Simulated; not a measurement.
# Run report: VN, geometry relaxation

The run: geometry relaxation of VN (Fm-3m, 2 atoms in the cell). Method and program: DFT, PBE, PAW with the program's default frozen-core files, scalar-relativistic, no spin polarisation.

The structure was built on a prototype by a generator; it need not be a known phase. Its volume is 0.86 times that of the source entry. It belongs to a series of runs on one base structure; here: rocksalt relaxed under pressure, PAW files.

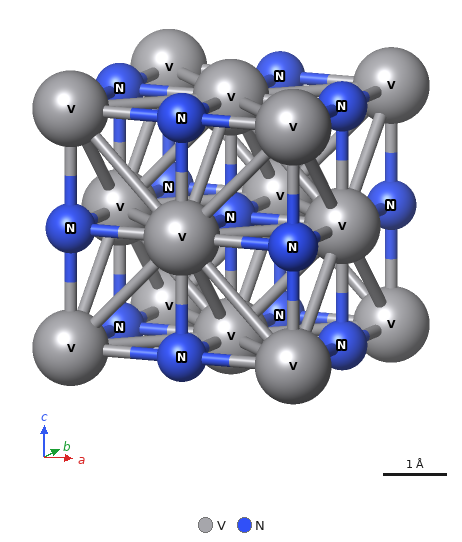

Figure 1. The input geometry (ball-and-stick view of the cell 4 times as large as that of the calculation, set on its symmetry axes, seen slightly off an axis).

## Summary

| quantity | value |
| --- | --- |
| outcome | converged |
| space group (tolerance 0.01 Å) | Fm-3m (225) |
| electrons treated | 18 |
| free energy | −3297.9478 eV |
| Fermi energy | 22.009 eV |
| pressure | 65.00 GPa |
| final volume | 15.02 Å³ |
| largest force (length of the vector) at the end | under 0.001 eV/Å |
| final cell | a = 2.770 Å, b = 2.770 Å, c = 2.770 Å, α = 60.00°, β = 60.00°, γ = 60.00° |
| hardware | 1 thread of Arm Neoverse V1, 24 GiB of memory available, shared host |
| wall time | 10 s |
| peak memory | 0.32 GiB |

## Notes

The run has no spin polarisation, so a magnetic state may lie lower. The cell was relaxed to the target pressure of the input; what is minimised is then the enthalpy E + pV.

## The input
```yaml
crystal:
  lattice:
    - [0.0, 1.9580850862, 1.9580850862]
    - [1.9580850862, 0.0, 1.9580850862]
    - [1.9580850862, 1.9580850862, 0.0]
  atoms:
    - { symbol: V, position: [0.0, 0.0, 0.0] }
    - { symbol: "N", position: [0.5, 0.5, 0.5] }
kpoints:
  mp_grid: { grid: [16, 16, 16] }
scf:
  occupations: { method: fermi_dirac, width: 0.1 }
hamiltonian:
  xc: pbe
  pseudopotentials: { kind: paw }
output:
  forces: true
  stress: true
  eigenvalues: true
relax:
  f_tol: 0.005
  max_steps: 40
  cell: { p_target: 65.0, stress_tol: 0.033 }
```

Command:
```bash
dft run input.yaml --threads 1 --pin off --max-ram 3584MiB --backend cpu --events-out ev --progress --plain --runs-dir out
```

## The program's output
```
Engine: dft, aarch64-unknown-linux-gnu
Pseudopotentials: kind: paw
Pseudopotential: V, paw, valence charge 13, recommended cutoff 420 eV (normal), V.paw
Pseudopotential: N, paw, valence charge 5, recommended cutoff 420 eV (normal), N.paw
Functional definition: PBE
  parameter kappa = 0.804
  parameter beta = 0.06672455060314922
  exchange = pbe_x(kappa = kappa, mu = beta*pi^2/3)
  correlation = pbe_c(beta = beta)
Crystal: 2 atoms, lattice volume = 15.015 Å³
Basis set: ecut = 420 eV, 283 PW (Γ), exchange–correlation on 40×40×40 points (8 copies of the dense FFT grid, shifted against one another)
Bands: 13, of which v1, the nominal top of the filled ones, is band 9 counted from 1 (8 counted from 0)
Symmetry: 48 space group operations
Space group: Fm-3m (ITA 225), of the structure as read, at distance tolerance 2.5e-5 Å
k-points: 145 of 4096
Non-local potential: V, projectors of the file, l = 0: 3, l = 1: 2, l = 2: 3, l = 3: 1
Non-local potential: N, projectors of the file, l = 0: 2, l = 1: 2, l = 2: 1
PAW form: soft (Blöchl's): semilocal exchange-correlation on the pseudo side does not see the compensation charge
PAW one-centre angular grid: V, 590 points (default); XC on 64 Gauss nodes
PAW one-centre angular grid: N, 110 points (default); XC on 64 Gauss nodes
Initial density: superposition of atomic densities (neutral atoms: chi_scale 0, normalization atom), corrected by the library's trained network
Initial wavefunctions: pseudopotential atomic-orbital guess
Functional: x = pbe(κ = 0.804, μ = 0.2195149727645171), c = pbe(β = 0.06672455060314922)
SCF iter   1: F=—  HF=-3297.944768 eV  |F-HF|=—  |Δ(HF+E_count)|=         —  Δρ=3.73e-3  dr2=1.29e-3  ethr=1.77e-3  ⟨swp⟩=4.6  Hψ=20347  notcnv=0
automatic band count: the SCF goes on with 17 bands, as 13 were too few: the levels above may hold too much charge
preconditioner: auto → none  [metal: Δε(μ)=0.009 eV  Ē_g=16.559 eV  σ=0.100 eV  W_gap=0.02  n_scr=8 (ndim 8)  ℏωp=30.3 eV  f_vac=0.000  D(μ)=1.28/eV (n_scr^D=14)  sad-step TF]
SCF iter   2: F=—  HF=-3297.944991 eV  |F-HF|=—  |Δ(HF+E_count)|=   2.23e-4  Δρ=2.45e-3  dr2=6.96e-4  ethr=7.17e-6  ⟨swp⟩=1.0  Hψ=3625  notcnv=0
SCF iter   3: F=—  HF=-3297.945089 eV  |F-HF|=—  |Δ(HF+E_count)|=   9.85e-5  Δρ=3.39e-4  dr2=1.36e-5  ethr=3.87e-6  ⟨swp⟩=1.2  Hψ=2423  notcnv=0
SCF iter   4: F=—  HF=-3297.945094 eV  |F-HF|=—  |Δ(HF+E_count)|=   4.96e-6  Δρ=8.93e-5  dr2=7.19e-7  ethr=7.56e-8  ⟨swp⟩=2.6  Hψ=3633  notcnv=0
iter 5 did not close the SCF: its close was put off for the readings that it lacked (scf_convergence_deferred on its scf_iter line)
SCF iter   5: F=-3297.945094 eV  HF=-3297.945094 eV  |F-HF|=2.26e-8  |Δ(HF+E_count)|=   3.33e-7  Δρ=2.15e-5  dr2=3.65e-8  ethr=3.99e-9  ⟨swp⟩=2.5  Hψ=3525  notcnv=0
SCF iter   6: F=-3297.945094 eV  HF=-3297.945094 eV  |F-HF|=1.22e-10  |Δ(HF+E_count)|=   6.36e-9  Δρ=1.49e-6  dr2=1.60e-10  ethr=2.03e-10  ⟨swp⟩=4.5  Hψ=9081  notcnv=0
SCF 1 converged in 6 iterations: F = -3297.945094 eV  dr2 = 1.60e-10
  greatest PAW one-centre occupation: 1.000 electrons in one spin orbital (limit 2), on the V atom at site 0 (counted from 0), in its partial waves of l = 0
relax step   1: F+E_penalty+E_count = -3297.94509376 eV  Δ(F+E_penalty+E_count) = +0.000e0 eV  max|allowed force component| = 5.588e-30 eV/Å  Δτ_max = 0.0000 Å  P = +65.252 GPa  Ω = 15.015 Å³  (6 SCF iters, dr2 threshold 1.00e-7 eV, accepted)
Crystal: 2 atoms, lattice volume = 15.020 Å³
Bands: 17, of which v1, the nominal top of the filled ones, is band 9 counted from 1 (8 counted from 0)
Initial density: handed on by an earlier stage of this run
Initial wavefunctions: those handed on with the density
iter 1 solved again at ethr=8.21e-9 eV; its pass at ethr=3.10e-3 eV (dr2=1.48e-6 eV) is discarded
SCF iter   1: F=—  HF=-3297.947062 eV  |F-HF|=—  |Δ(HF+E_count)|=         —  Δρ=9.82e-5  dr2=1.46e-6  ethr=8.21e-9  ⟨swp⟩=1.0  Hψ=11064  notcnv=0
preconditioner: auto → none  [metal: Δε(μ)=0.010 eV  Ē_g=16.565 eV  σ=0.100 eV  W_gap=0.02  n_scr=8 (ndim 8)  ℏωp=30.3 eV  f_vac=0.000  D(μ)=1.28/eV (n_scr^D=14)]
SCF iter   2: F=—  HF=-3297.947069 eV  |F-HF|=—  |Δ(HF+E_count)|=   7.56e-6  Δρ=4.38e-5  dr2=3.12e-7  ethr=8.11e-9  ⟨swp⟩=1.0  Hψ=2465  notcnv=0
iter 3 did not close the SCF: its close was put off for the readings that it lacked (scf_convergence_deferred on its scf_iter line)
SCF iter   3: F=-3297.947069 eV  HF=-3297.947069 eV  |F-HF|=2.09e-9  |Δ(HF+E_count)|=   5.40e-8  Δρ=4.65e-6  dr2=3.00e-9  ethr=1.73e-9  ⟨swp⟩=1.0  Hψ=2465  notcnv=0
iter 4 did not close the SCF: its close was put off for the readings that it lacked (scf_convergence_deferred on its scf_iter line)
SCF iter   4: F=-3297.947069 eV  HF=-3297.947069 eV  |F-HF|=2.27e-11  |Δ(HF+E_count)|=  5.65e-10  Δρ=9.57e-7  dr2=6.81e-11  ethr=1.67e-11  ⟨swp⟩=1.4  Hψ=2618  notcnv=0
iter 5 did not close the SCF: its close was put off for the readings that it lacked (scf_convergence_deferred on its scf_iter line)
SCF iter   5: F=-3297.947069 eV  HF=-3297.947069 eV  |F-HF|=4.55e-13  |Δ(HF+E_count)|=  9.09e-13  Δρ=9.65e-8  dr2=1.24e-12  ethr=1.00e-12  ⟨swp⟩=1.1  Hψ=2481  notcnv=0
SCF iter   6: F=-3297.947069 eV  HF=-3297.947069 eV  |F-HF|=4.55e-13  |Δ(HF+E_count)|=  9.09e-13  Δρ=1.51e-8  dr2=2.45e-14  ethr=1.00e-12  ⟨swp⟩=1.0  Hψ=5510  notcnv=0
SCF 2 converged in 6 iterations: F = -3297.947069 eV  dr2 = 2.45e-14
relax step   2: F+E_penalty+E_count = -3297.94706924 eV  Δ(F+E_penalty+E_count) = -1.975e-3 eV  max|allowed force component| = 3.944e-30 eV/Å  Δτ_max = 0.0000 Å  P = +65.063 GPa  Ω = 15.020 Å³  energy of the carried Pulay correction = -2.209e-5 eV  (6 SCF iters, dr2 threshold 1.59e-7 eV, accepted)
Crystal: 2 atoms, lattice volume = 15.022 Å³
iter 1 solved again at ethr=9.72e-10 eV; its pass at ethr=3.10e-3 eV (dr2=1.75e-7 eV) is discarded
SCF iter   1: F=—  HF=-3297.947718 eV  |F-HF|=—  |Δ(HF+E_count)|=         —  Δρ=3.38e-5  dr2=1.73e-7  ethr=9.72e-10  ⟨swp⟩=1.0  Hψ=11063  notcnv=0
preconditioner: auto → none  [metal: Δε(μ)=0.010 eV  Ē_g=16.564 eV  σ=0.100 eV  W_gap=0.02  n_scr=8 (ndim 8)  ℏωp=30.3 eV  f_vac=0.000  D(μ)=1.28/eV (n_scr^D=14)]
SCF iter   2: F=—  HF=-3297.947726 eV  |F-HF|=—  |Δ(HF+E_count)|=   7.76e-6  Δρ=1.39e-5  dr2=3.14e-8  ethr=9.60e-10  ⟨swp⟩=1.0  Hψ=2465  notcnv=0
iter 3 did not close the SCF: its close was put off for the readings that it lacked (scf_convergence_deferred on its scf_iter line)
SCF iter   3: F=-3297.947726 eV  HF=-3297.947726 eV  |F-HF|=4.97e-10  |Δ(HF+E_count)|=   5.29e-9  Δρ=1.98e-6  dr2=6.32e-10  ethr=1.74e-10  ⟨swp⟩=1.0  Hψ=2465  notcnv=0
iter 4 did not close the SCF: its close was put off for the readings that it lacked (scf_convergence_deferred on its scf_iter line)
SCF iter   4: F=-3297.947726 eV  HF=-3297.947726 eV  |F-HF|=1.36e-12  |Δ(HF+E_count)|=  1.07e-10  Δρ=3.23e-7  dr2=6.89e-12  ethr=3.51e-12  ⟨swp⟩=1.0  Hψ=2470  notcnv=0
iter 5 did not close the SCF: its close was put off for the readings that it lacked (scf_convergence_deferred on its scf_iter line)
SCF iter   5: F=-3297.947726 eV  HF=-3297.947726 eV  |F-HF|=9.09e-13  |Δ(HF+E_count)|=  1.82e-12  Δρ=3.67e-8  dr2=1.94e-13  ethr=1.00e-12  ⟨swp⟩=1.0  Hψ=2465  notcnv=0
iter 6 did not close the SCF: its close was put off for the readings that it lacked (scf_convergence_deferred on its scf_iter line)
SCF iter   6: F=-3297.947726 eV  HF=-3297.947726 eV  |F-HF|=9.09e-13  |Δ(HF+E_count)|=  4.55e-13  Δρ=5.62e-9  dr2=2.44e-15  ethr=1.00e-12  ⟨swp⟩=1.0  Hψ=2465  notcnv=0
SCF iter   7: F=-3297.947726 eV  HF=-3297.947726 eV  |F-HF|=4.55e-13  |Δ(HF+E_count)|=  4.55e-13  Δρ=9.45e-10  dr2=1.06e-16  ethr=1.00e-12  ⟨swp⟩=1.0  Hψ=5510  notcnv=0
SCF 3 converged in 7 iterations: F = -3297.947726 eV  dr2 = 1.06e-16
relax step   3: F+E_penalty+E_count = -3297.94772586 eV  Δ(F+E_penalty+E_count) = -6.566e-4 eV  max|allowed force component| = 3.090e-30 eV/Å  Δτ_max = 0.0000 Å  P = +65.000 GPa  Ω = 15.022 Å³  energy of the carried Pulay correction = -2.944e-5 eV  (7 SCF iters, dr2 threshold 9.92e-9 eV, accepted)
Initial wavefunctions: pseudopotential atomic-orbital guess (no wavefunctions were taken with the density)
iter 1 solved again at ethr=3.41e-9 eV; its pass at ethr=3.10e-3 eV (dr2=6.14e-7 eV) is discarded
SCF iter   1: F=—  HF=-3297.947757 eV  |F-HF|=—  |Δ(HF+E_count)|=         —  Δρ=3.95e-6  dr2=5.64e-10  ethr=3.41e-9  ⟨swp⟩=2.1  Hψ=16480  notcnv=0
SCF iter   2: F=—  HF=-3297.947764 eV  |F-HF|=—  |Δ(HF+E_count)|=   7.80e-6  Δρ=2.46e-6  dr2=2.69e-10  ethr=3.13e-12  ⟨swp⟩=2.0  Hψ=3930  notcnv=0
SCF iter   3: F=—  HF=-3297.947764 eV  |F-HF|=—  |Δ(HF+E_count)|=  1.55e-10  Δρ=1.22e-6  dr2=6.34e-11  ethr=1.49e-12  ⟨swp⟩=1.0  Hψ=2465  notcnv=0
iter 4 did not close the SCF: its close was put off for the readings that it lacked (scf_convergence_deferred on its scf_iter line)
SCF iter   4: F=-3297.947764 eV  HF=-3297.947764 eV  |F-HF|=9.09e-13  |Δ(HF+E_count)|=  6.05e-11  Δρ=1.11e-7  dr2=9.13e-13  ethr=1.00e-12  ⟨swp⟩=1.0  Hψ=2465  notcnv=0
iter 5 did not close the SCF: its close was put off for the readings that it lacked (scf_convergence_deferred on its scf_iter line)
SCF iter   5: F=-3297.947764 eV  HF=-3297.947764 eV  |F-HF|=4.55e-13  |Δ(HF+E_count)|=    0.00e0  Δρ=4.29e-8  dr2=2.11e-13  ethr=1.00e-12  ⟨swp⟩=1.0  Hψ=2465  notcnv=0
iter 6 did not close the SCF: its close was put off for the readings that it lacked (scf_convergence_deferred on its scf_iter line)
SCF iter   6: F=-3297.947764 eV  HF=-3297.947764 eV  |F-HF|=4.55e-13  |Δ(HF+E_count)|=  9.09e-13  Δρ=2.19e-8  dr2=5.41e-14  ethr=1.00e-12  ⟨swp⟩=1.0  Hψ=2465  notcnv=0
iter 7 did not close the SCF: its close was put off for the readings that it lacked (scf_convergence_deferred on its scf_iter line)
SCF iter   7: F=-3297.947764 eV  HF=-3297.947764 eV  |F-HF|=9.09e-13  |Δ(HF+E_count)|=  4.55e-13  Δρ=7.20e-9  dr2=5.64e-15  ethr=1.00e-12  ⟨swp⟩=1.0  Hψ=2465  notcnv=0
SCF iter   8: F=-3297.947764 eV  HF=-3297.947764 eV  |F-HF|=1.36e-12  |Δ(HF+E_count)|=  4.55e-13  Δρ=2.93e-9  dr2=9.63e-16  ethr=1.00e-12  ⟨swp⟩=1.6  Hψ=5646  notcnv=0
SCF 4 converged in 8 iterations: F = -3297.947764 eV  dr2 = 9.63e-16
relax step   4: F+E_penalty+E_count = -3297.94776437 eV  Δ(F+E_penalty+E_count) = -3.851e-5 eV  max|allowed force component| = 5.193e-30 eV/Å  Δτ_max = 0.0000 Å  P = +65.003 GPa  Ω = 15.022 Å³  stress off target by 2.94e-3 GPa  SCF on the basis re-selected at this cell (its energy is not comparable with the rows above)  (8 SCF iters)
```

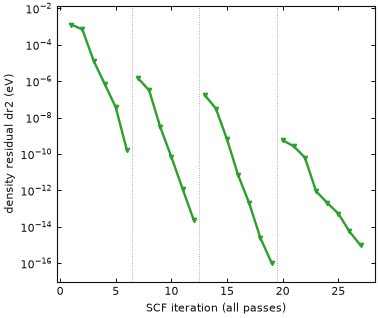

Figure 2. Convergence of the self-consistent field: density residual dr2 against the SCF iteration. The dotted lines part the SCF passes of the relaxation: geometry steps, rejected trials and re-solves on a re-selected basis. The passes take 6, 6, 7 and 8 iterations.

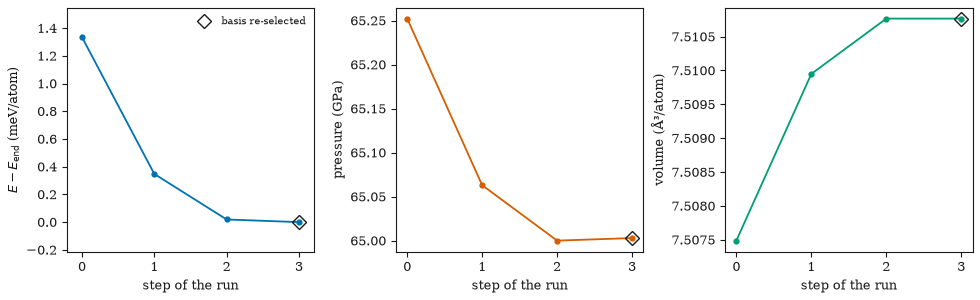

Figure 3. Progress of the relaxation, step by step (the first geometry is step 0 here and step 1 in the log). The atoms keep their places (all moves are under 0.005 Å). The cell stays as it was. The space group stays Fm-3m (No. 225). After 2 geometry steps the energy has fallen by 1.3 meV per atom. All forces vanish by symmetry, so only the cell relaxes. The pressure goes from 65.25 to 65.00 GPa. A last SCF at the same geometry on a re-selected plane-wave basis shifts the energy by next to nothing (0.0 meV per atom).

```
basis re-selected at this cell: Δ(F+E_penalty+E_count) = -3.851e-5 eV, ΔP = +0.003 GPa vs the last step (what re-selecting the basis moved, of the pressure what is left beyond the Pulay correction that the steps carried, after the strain that the cell walked since its last selection, with what the two solves' SCF thresholds leave and, on support functions, any second-order correction that the steps lacked; it is no measure of the basis error at this ecutwfc). This SCF's stress stands 2.94e-3 GPa from its target on what of the cell is left free (relax.cell.stress_tol is 3.30e-2 GPa) and its largest allowed force component is 5.19e-30 eV/Å (relax.f_tol is 5.00e-3 eV/Å): within both
SCF converged after 8 iterations
Free energy (F): -3297.947764 eV
Harris-Foulkes:  -3297.947764 eV  (|F-HF|=1.36e-12)
Internal energy: -3297.904878 eV  (E = F + TS)
E sigma→0 (E₀):  -3297.926321 eV
Entropy (-TS):   -0.042886 eV (-21.443 meV/atom)
Fermi energy:    22.008767 eV
--- Per-component energies (eV) ---
  E_band       = -47.286683
  E_kinetic    = 480.283681
  E_local      = -831.953841  (includes V_loc(G=0)·N_el)
  E_nonlocal   = -0.261361
  E_hartree    = 385.144624
  E_xc         = -194.509117
  E_vxc        = -247.278911  (∫ρ·V_xc dr)
  E_paw        = -1241.169712  (= ΣΔE_a)
  E_vpaw       = -218.365868  (= ΣTr[D̂ρ^β])
  E_aug_tail   = 0.000369  (compensation charges beyond the density's cutoff)
  E_ewald      = -1895.439522
  E_smearing   = -0.042886  (= −TS)
  E_closure    = 0.000000  (closes the sum)
  Σ components = -3297.947764   (vs F -3297.947764, Δ=0.00e0)
--- Forces (eV/Å), atoms counted from 1 ---
  atom   1  V     -0.00000000     0.00000000     0.00000000
  atom   2  N      0.00000000    -0.00000000     0.00000000
  max |Σ_I F_I| component: 8.02e-30 eV/Å
--- Stress (GPa, compression-positive) ---
       65.002939      -0.000000      -0.000000
       -0.000000      65.002939      -0.000000
       -0.000000      -0.000000      65.002939
  P = ⅓ Tr σ = 65.0029 GPa (650.029 kbar)
--- Band table (eV; the first three rows and the last of 145) ---
  k-point 0: bands = ["-43.4428", "-16.9611", "-16.9611", "-16.9611", "2.8155", "19.4373", "19.4373", "19.4373", "20.0675", "20.0675", "20.0675", "21.4222", "21.4222", "29.8286", "36.3595", "43.6987", "43.6987"]
  k-point 1: bands = ["-43.4373", "-16.9960", "-16.9639", "-16.9639", "2.9164", "18.7125", "18.8431", "18.8431", "20.2431", "20.2431", "20.5653", "21.9931", "21.9931", "30.0285", "36.4182", "43.5992", "43.5992"]
  k-point 2: bands = ["-43.4217", "-17.0946", "-16.9718", "-16.9718", "3.2104", "17.5724", "17.9108", "17.9108", "20.5166", "20.5166", "21.1061", "23.0947", "23.0947", "30.5389", "36.4774", "43.2431", "43.2431"]
  k-point 144: bands = ["-43.2487", "-17.4681", "-17.4681", "-17.2644", "5.3482", "14.9985", "14.9985", "15.0992", "22.1697", "22.1697", "23.5806", "24.9840", "25.5886", "35.5460", "35.5460", "37.4845", "41.4118"]
--- Relaxed structure (3 steps of the walk, 3 accepted, 1 SCFs on fresh bases) ---
  F+E_penalty+E_count = -3297.94776437 eV   max|allowed force component| = 5.193e-30 eV/Å   (the final SCF, on the basis selected at the relaxed cell)
  cell:  # Å, volume = 15.0215 Å³
    - [-9.044285358389672e-34, 1.9583696706626055, 1.9583696706626055]
    - [1.9583696706626055, -3.8212802272091488e-34, 1.9583696706626055]
    - [1.9583696706626055, 1.9583696706626055, 2.4879746254360315e-38]
  atoms:
    - { symbol: V, position: [-7.404051929164668e-38, 9.805366068391146e-38, 1.100602313795488e-37] }
    - { symbol: N, position: [0.5, 0.5, 0.5] }
```

## Trajectory as extended XYZ (Å, eV, eV/Å), 4 frames, from step=1 to step=4
```
2
Lattice="0.0000 1.9581 1.9581 1.9581 0.0000 1.9581 1.9581 1.9581 0.0000" Properties=species:S:1:pos:R:3:forces:R:3 step=1 energy=-3297.94509 pressure_GPa=65.25
V     0.0000    0.0000    0.0000    0.0000   0.0000   0.0000
N     1.9581    1.9581    1.9581    0.0000   0.0000   0.0000
2
Lattice="0.0000 1.9583 1.9583 1.9583 0.0000 1.9583 1.9583 1.9583 0.0000" Properties=species:S:1:pos:R:3:forces:R:3 step=2 energy=-3297.94707 pressure_GPa=65.06
V     0.0000    0.0000    0.0000    0.0000   0.0000   0.0000
N     1.9583    1.9583    1.9583    0.0000   0.0000   0.0000
2
Lattice="0.0000 1.9584 1.9584 1.9584 0.0000 1.9584 1.9584 1.9584 0.0000" Properties=species:S:1:pos:R:3:forces:R:3 step=3 energy=-3297.94773 pressure_GPa=65.00
V     0.0000    0.0000    0.0000    0.0000   0.0000   0.0000
N     1.9584    1.9584    1.9584    0.0000   0.0000   0.0000
2
Lattice="0.0000 1.9584 1.9584 1.9584 0.0000 1.9584 1.9584 1.9584 0.0000" Properties=species:S:1:pos:R:3:forces:R:3 step=4 energy=-3297.94776 pressure_GPa=65.00
V     0.0000    0.0000    0.0000    0.0000   0.0000   0.0000
N     1.9584    1.9584    1.9584    0.0000   0.0000   0.0000
```
